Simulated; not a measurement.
**Run report: GeSi16, geometry relaxation (part 2 of 2)**

Continued. System: GeSi16 (defect cell, 17 atoms in the cell). Method: DFT PBEsol, scalar-relativistic, plane waves, PAW, PAW set soft_1, no spin polarisation; cutoff 420 eV, 2×2×2 k-mesh, Gaussian smearing of 0.05 eV. It belongs to a series of runs on one base structure; here: end point A relaxed.

Geometry of the input (Å; fractional positions):
```
0.0000  5.4300  5.4300
5.4300  0.0000  5.4300
5.4300  5.4300  0.0000
Si 0.0000  0.0000  0.0000
Si 0.1250  0.1250  0.1250
Si -0.0000  0.0000  0.5000
Si 0.1250  0.1250  0.6250
Si -0.0000  0.5000  0.0000
Si 0.1250  0.6250  0.1250
Si -0.0000  0.5000  0.5000
Si 0.1250  0.6250  0.6250
Si 0.5000  -0.0000  0.0000
Si 0.6250  0.1250  0.1250
Si 0.5000  0.0000  0.5000
Si 0.6250  0.1250  0.6250
Si 0.5000  0.5000  0.0000
Si 0.6250  0.6250  0.1250
Si 0.5000  0.5000  0.5000
Si 0.6250  0.6250  0.6250
Ge 0.3665  0.8819  0.8700
```

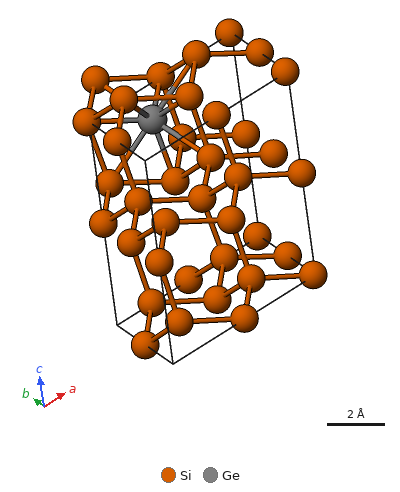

The geometry at step 3 of the log (ball-and-stick view of the cell of the calculation, seen slightly off an axis; bonded neighbours outside the cell are drawn too).

### Output, continued
```
  k-point 0: bands = ["-17.7231", "-17.7230", "-17.7230", "-17.7096", "-17.7094", "-5.9772", "-3.4273", "-3.0331", "-3.0324", "-3.0310", "-2.5104", "-1.1874", "-1.1871", "-1.1870", "-0.9351", "-0.9336", "-0.6977", "-0.1826", "-0.1809", "-0.1805", "3.1438", "3.1439", "3.1446", "3.7616", "4.0736", "4.0740", "4.0745", "5.4534", "5.4537", "5.4537", "5.5275", "5.5286", "5.7568", "5.7587", "5.7592", "6.7055", "6.7072", "6.7089", "7.1950", "7.1958", "7.1974", "7.4368", "7.4399", "7.8802", "7.8820", "7.8825", "8.1751", "8.6433", "8.6437", "8.6447", "9.6214", "9.6233", "9.6238", "9.9667", "9.9671", "10.0695"]
  k-point 1: bands = ["-17.7231", "-17.7230", "-17.7230", "-17.7096", "-17.7094", "-5.6518", "-4.4162", "-3.1577", "-2.8251", "-2.8247", "-2.4558", "-2.3342", "-2.3321", "-0.8537", "-0.0278", "0.4143", "0.4168", "0.5041", "0.5064", "1.4587", "2.6513", "2.6519", "2.6668", "2.9292", "3.2795", "3.2803", "3.3374", "4.0640", "4.0658", "4.6110", "4.6119", "4.7127", "4.7465", "5.6122", "5.9852", "5.9857", "6.0439", "6.0449", "7.1252", "7.9612", "7.9615", "8.3005", "8.3013", "8.6911", "8.7731", "9.3091", "9.3095", "9.8159", "10.3658", "10.3672", "10.4903", "10.9161", "10.9191", "11.2262", "11.2272", "11.5918"]
  k-point 2: bands = ["-17.7231", "-17.7230", "-17.7230", "-17.7096", "-17.7094", "-5.6520", "-4.4157", "-3.1573", "-2.8262", "-2.8243", "-2.4560", "-2.3331", "-2.3327", "-0.8548", "-0.0277", "0.4146", "0.4153", "0.5056", "0.5061", "1.4595", "2.6522", "2.6527", "2.6671", "2.9290", "3.2796", "3.2797", "3.3367", "4.0645", "4.0648", "4.6111", "4.6117", "4.7144", "4.7454", "5.6114", "5.9853", "5.9857", "6.0447", "6.0448", "7.1251", "7.9582", "7.9619", "8.3023", "8.3028", "8.6899", "8.7726", "9.3053", "9.3075", "9.8161", "10.3670", "10.3672", "10.4923", "10.9186", "10.9208", "11.2263", "11.2275", "11.5931"]
  k-point 7: bands = ["-17.7231", "-17.7230", "-17.7230", "-17.7096", "-17.7094", "-5.6520", "-4.4157", "-3.1574", "-2.8262", "-2.8243", "-2.4560", "-2.3331", "-2.3328", "-0.8547", "-0.0277", "0.4146", "0.4153", "0.5056", "0.5061", "1.4595", "2.6522", "2.6526", "2.6671", "2.9290", "3.2796", "3.2797", "3.3367", "4.0645", "4.0648", "4.6111", "4.6117", "4.7144", "4.7454", "5.6114", "5.9853", "5.9857", "6.0447", "6.0448", "7.1251", "7.9582", "7.9619", "8.3023", "8.3028", "8.6900", "8.7726", "9.3054", "9.3076", "9.8161", "10.3670", "10.3672", "10.4923", "10.9186", "10.9208", "11.2263", "11.2275", "11.5931"]
--- Relaxed structure (4 steps of the walk, 4 accepted, 0 SCFs on fresh bases) ---
  F+E_penalty+E_count = -14193.31425737 eV   max|allowed force component| = 3.028e-3 eV/Å
  atoms:
    - { symbol: Si, position: [-0.012064150156801928, 0.004180826594439941, 0.003718790176279454] }
    - { symbol: Si, position: [0.11999905633767342, 0.12972168599404615, 0.12923857978166686] }
    - { symbol: Si, position: [0.00041027899175304734, -0.002120898479384133, 0.5005933605868482] }
    - { symbol: Si, position: [0.12016513792687997, 0.12971995960918267, 0.6204075589128868] }
    - { symbol: Si, position: [0.00023562141196470376, 0.501085605360996, -0.0023915403520060607] }
    - { symbol: Si, position: [0.1199979988183264, 0.6210587087573978, 0.12923674546582997] }
    - { symbol: Si, position: [0.00040795977381696824, 0.5011298712023045, 0.5005914876152598] }
    - { symbol: Si, position: [0.1247846039046635, 0.6251708435183851, 0.6248823489586057] }
    - { symbol: Si, position: [0.5031058932775585, 0.004314086585906013, 0.003315264034558396] }
    - { symbol: Si, position: [0.6242336276615121, 0.1256285614973945, 0.12453515302140455] }
    - { symbol: Si, position: [0.5034760552082567, 0.004157112957929504, 0.4882291674495253] }
    - { symbol: Si, position: [0.6290556525365507, 0.1296944735104873, 0.6202212846984146] }
    - { symbol: Si, position: [0.5031021146996691, 0.4892899543131862, 0.00331439126316202] }
    - { symbol: Si, position: [0.6288081687411268, 0.6211307286100299, 0.12895009656455458] }
    - { symbol: Si, position: [0.49751465864911043, 0.501061504621942, 0.5003787393480722] }
    - { symbol: Si, position: [0.6290526580283976, 0.6210482350442902, 0.6202215138663235] }
    - { symbol: Ge, position: [0.37421966418954244, 0.8756414403014668, 0.8745244586086145] }
```

### Trajectory as extended XYZ (Å, eV, eV/Å), 4 frames, from step=1 to step=4
```
17
Lattice="0.0000 5.4300 5.4300 5.4300 0.0000 5.4300 5.4300 5.4300 0.0000" Properties=species:S:1:pos:R:3:forces:R:3 step=1 energy=-14192.97177
Si    0.0000    0.0000    0.0000    1.1318  -1.0289  -1.1343
Si    1.3575    1.3575    1.3575    0.7737   0.0485   0.0443
Si    2.7150    2.7150    0.0000   -0.0807   0.0452  -0.0918
Si    4.0725    4.0725    1.3575   -0.0120  -0.9481   0.0119
Si    2.7150    0.0000    2.7150   -0.0377  -0.0846   0.0385
Si    4.0725    1.3575    4.0725   -0.0452   0.0492  -0.7697
Si    5.4300    2.7150    2.7150    0.0917   0.0442   0.0805
Si    6.7875    4.0725    4.0725   -0.0004   0.0033   0.0003
Si    0.0000    2.7150    2.7150    0.6227   0.7155   0.6452
Si    1.3575    4.0725    4.0725    0.0163  -0.1197  -0.0136
Si    2.7150    5.4300    2.7150   -1.0227  -0.8964   1.0205
Si    4.0725    6.7875    4.0725    0.0323   0.0369   0.7288
Si    2.7150    2.7150    5.4300   -0.6391   0.7072  -0.6167
Si    4.0725    4.0725    6.7875   -0.0012   0.5927  -0.0005
Si    5.4300    5.4300    5.4300    0.0367  -0.0715  -0.0358
Si    6.7875    6.7875    6.7875   -0.7251   0.0377  -0.0332
Ge    9.5127    6.7140    6.7789   -0.1411   0.8687   0.1255
17
Lattice="0.0000 5.4300 5.4300 5.4300 0.0000 5.4300 5.4300 5.4300 0.0000" Properties=species:S:1:pos:R:3:forces:R:3 step=2 energy=-14193.27194
Si    0.0327   -0.0277   -0.0328    0.4016  -0.3908  -0.4017
Si    1.3930    1.3594    1.3587    0.2227  -0.0039  -0.0033
Si    2.7048    2.7231   -0.0112    0.0210  -0.0077   0.0257
Si    4.0720    4.0354    1.3580    0.0005  -0.2732  -0.0005
Si    2.7102   -0.0101    2.7199    0.0087   0.0319  -0.0091
Si    4.0713    1.3594    4.0371    0.0034  -0.0040  -0.2217
Si    5.4412    2.7230    2.7251   -0.0258  -0.0074  -0.0211
Si    6.7870    4.0767    4.0729    0.0002  -0.0009  -0.0001
Si    0.0212    2.7391    2.7373    0.2224   0.2148   0.2223
Si    1.3596    4.0565    4.0708   -0.0032   0.0247   0.0026
Si    2.6837    5.4047    2.7463   -0.3547  -0.3445   0.3547
Si    4.0733    6.7889    4.1067   -0.0028  -0.0032   0.2117
Si    2.6929    2.7389    5.4089   -0.2194   0.2120  -0.2197
Si    4.0725    4.1003    6.7875    0.0001   0.1859   0.0001
Si    5.4344    5.4215    5.4256   -0.0101   0.0281   0.0097
Si    6.7534    6.7889    6.7867   -0.2109  -0.0033   0.0029
Ge    9.5097    6.7361    6.7814   -0.0536   0.3416   0.0474
17
Lattice="0.0000 5.4300 5.4300 5.4300 0.0000 5.4300 5.4300 5.4300 0.0000" Properties=species:S:1:pos:R:3:forces:R:3 step=3 energy=-14193.31278
Si    0.0510   -0.0468   -0.0510   -0.0003  -0.0146   0.0007
Si    1.4064    1.3574    1.3556   -0.0028  -0.0098  -0.0107
Si    2.7052    2.7244   -0.0102   -0.0097   0.0112  -0.0089
Si    4.0726    4.0217    1.3574    0.0026   0.0064  -0.0026
Si    2.7098   -0.0073    2.7202   -0.0147  -0.0099   0.0146
Si    4.0744    1.3573    4.0236    0.0108  -0.0100   0.0026
Si    5.4401    2.7243    2.7247    0.0089   0.0113   0.0098
Si    6.7868    4.0782    4.0731   -0.0001   0.0003   0.0001
Si    0.0342    2.7496    2.7498   -0.0008  -0.0218  -0.0050
Si    1.3602    4.0520    4.0703    0.0002  -0.0002  -0.0003
Si    2.6670    5.3868    2.7629    0.0078  -0.0118  -0.0074
Si    4.0705    6.7877    4.1202   -0.0081  -0.0073  -0.0012
Si    2.6805    2.7492    5.3961    0.0052  -0.0215   0.0010
Si    4.0723    4.1142    6.7877    0.0001   0.0062   0.0002
Si    5.4343    5.4240    5.4257    0.0151  -0.0112  -0.0151
Si    6.7399    6.7876    6.7895    0.0011  -0.0074   0.0082
Ge    9.5073    6.7536    6.7834   -0.0155   0.0899   0.0140
17
Lattice="0.0000 5.4300 5.4300 5.4300 0.0000 5.4300 5.4300 5.4300 0.0000" Properties=species:S:1:pos:R:3:forces:R:3 step=4 energy=-14193.31426
Si    0.0429   -0.0453   -0.0428   -0.0006  -0.0004   0.0005
Si    1.4062    1.3534    1.3560   -0.0003  -0.0001   0.0011
Si    2.7067    2.7205   -0.0093   -0.0004   0.0007  -0.0005
Si    4.0732    4.0213    1.3569   -0.0002  -0.0006   0.0002
Si    2.7079   -0.0117    2.7222   -0.0012  -0.0026   0.0012
Si    4.0741    1.3533    4.0239   -0.0011  -0.0001   0.0003
Si    5.4393    2.7204    2.7233    0.0005   0.0007   0.0005
Si    6.7878    4.0707    4.0723    0.0002  -0.0010  -0.0001
Si    0.0414    2.7499    2.7553   -0.0014   0.0017  -0.0012
Si    1.3584    4.0658    4.0718   -0.0002   0.0020   0.0002
Si    2.6737    5.3850    2.7564    0.0005  -0.0002  -0.0005
Si    4.0720    6.7836    4.1200    0.0011  -0.0004  -0.0006
Si    2.6748    2.7498    5.3887    0.0012   0.0017   0.0015
Si    4.0729    4.1146    6.7872    0.0002  -0.0014  -0.0002
Si    5.4378    5.4186    5.4223    0.0016  -0.0027  -0.0016
Si    6.7401    6.7836    6.7880    0.0006  -0.0004  -0.0011
Ge    9.5034    6.7807    6.7867   -0.0004   0.0030   0.0003
```

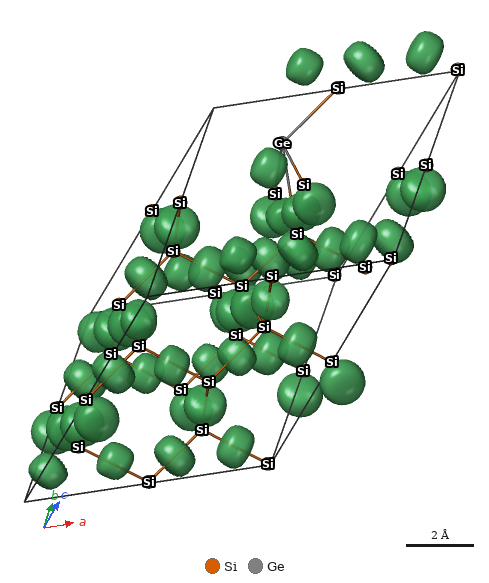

Isosurface of the electron localisation function at 0.8 (green), seen at an oblique angle. Only the valence region is drawn (cores and ρ < 0.01 e/Å³ removed). Sticks mark near contacts. The outline is the calculation cell. The ELF exceeds this value in 32 regions between bonded Si–Si atoms (shared pairs), counted in one cell of 17 atoms. Along the contacts the grid gives the following. Si–Si (2.28 Å): the ELF peaks at about 0.95 between the atoms, which marks a covalent bond. Si–Ge (2.42 Å): the ELF is about 0.55 at the midpoint. The fields are those of the smooth PAW valence density.

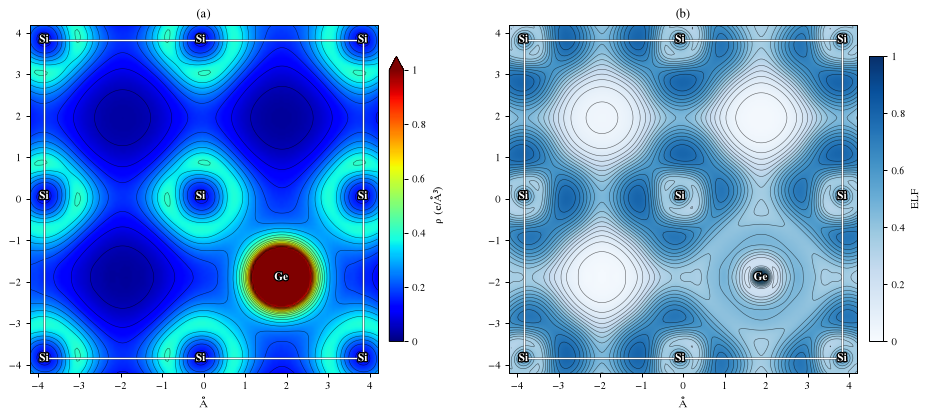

(a) valence electron density; (b) ELF on the (110) plane of the calculation cell. The section cuts through Si and Ge sites. Si–Ge (2.76 Å): ρ at the midpoint is about 0.29 e/Å³; the ELF is about 0.40 at the midpoint. Away from the nuclei the density in this plane falls to 0.02 e/Å³ at its lowest. The strong features right at Ge lie inside the PAW spheres (semicore, d or f shells) and say nothing about bonding.

### Summary

- outcome: converged
- electrons treated: 78
- free energy: −14193.3143 eV
- Fermi energy: 7.435 eV
- final volume: 320.21 Å³
- largest force (length of the vector) at the end: 0.003 eV/Å
- wall time: 30 s
- peak memory: 0.55 GiB

### Remarks

Warnings of the run: the PAW datasets were made with another functional. The k-point mesh may be coarse for a cell of this size, so the results may not be converged.

Hardware used: one thread of Arm Neoverse V2. The host was shared with other jobs. The program was a development build.
